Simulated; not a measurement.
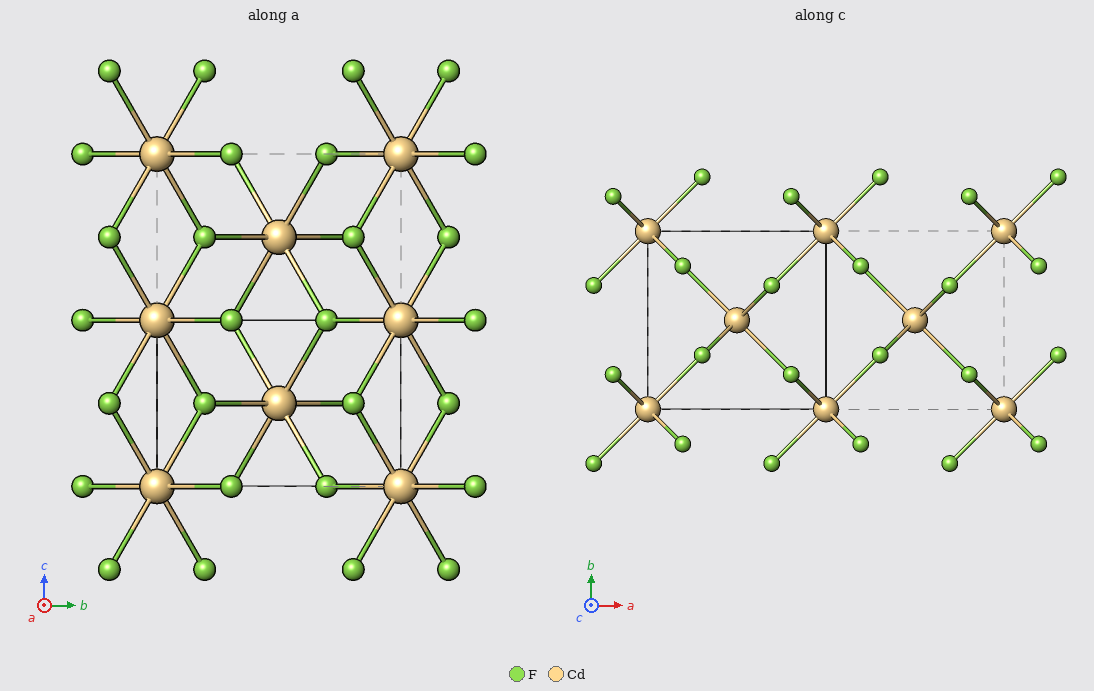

The image is a ball-and-stick drawing of a crystal, viewed along the a axis and along the c axis. The solid box is one conventional unit cell, and 2×1×2 cells are shown. A few atoms beyond the faces are included.

CdF₂, space group P4_2/mnm (No. 136), a = 5.33 Å, b = 5.33 Å, c = 3.63 Å, α = 90.00°, β = 90.00°, γ = 90.00°.

All computed values are from DFT, PAW plane waves, PBE. Settings: plane-wave cutoff 420 eV, Brillouin-zone sampling on a 5×5×7 mesh, Fermi-Dirac smearing of 0.032 eV, no spin polarisation.

Does it come out as a metal, or with a gap?

A semiconductor at this level, with a gap of 2.81 eV on the k-mesh (the true edges may lie between mesh points, so the gap can be somewhat smaller).

How far is the cell from zero pressure?

The computed pressure is -4.7 GPa (stretched: it would shrink). The stress isn't hydrostatic: its largest component is 5.5 GPa in size.

The structure is a generated cell, made by putting these elements into a known structure type (the compound may or may not exist in this form); no relaxation was done. The program was used for an electronic-structure calculation on it.

At this level of theory the cell isn't at rest (stretched, at -5 GPa), so its distances can differ from those at equilibrium, the more so the softer the solid.

Run time: the run behind this (6 atoms in its input) needed 60 s of wall time on one thread (processor not recorded). The program was a development build.
